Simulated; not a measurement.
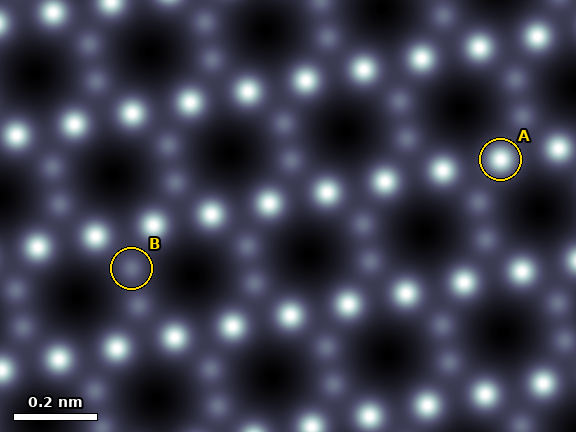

Projected-potential map of PW (P6_3/mmc, No. 194) along [101]. Computed as the sum of neutral-atom potentials (tabulated electron scattering factors, B = 0.8 Å²) projected along the beam and smoothed by 0.25 Å; brighter is more positive. The display is stretched by a gamma of 0.7; percentages refer to the linear signal. Structure: a calculation's starting geometry; the starting structure was generated, so it need not be a known form of this composition.

```
W P
1.0
     3.19821    0.00000    0.00000
    -1.59910    2.76973    0.00000
     0.00000    0.00000    6.42962
W P
2 2
Direct
  0.00000 0.00000 0.00000
  0.00000 0.00000 0.50000
  0.33333 0.66667 0.25000
  0.66667 0.33333 0.75000
```

Q: Name the elements in each circled column.

A: W (1 W per 7.18 Å along the beam; the brightest kind). B: P (1 P per 7.18 Å along the beam; about 35 % of the brightest peak). Brightness is counted from the darkest point of the image.

The PBEsol single point behind this (4 atoms in its input) took 9.7 s on 4 threads (processor not recorded). The command was `dft run input.yaml --threads 4 --pin off --max-ram 4096MiB --backend cpu --events-out ev --progress --plain --runs-dir out`. The program was a development build.
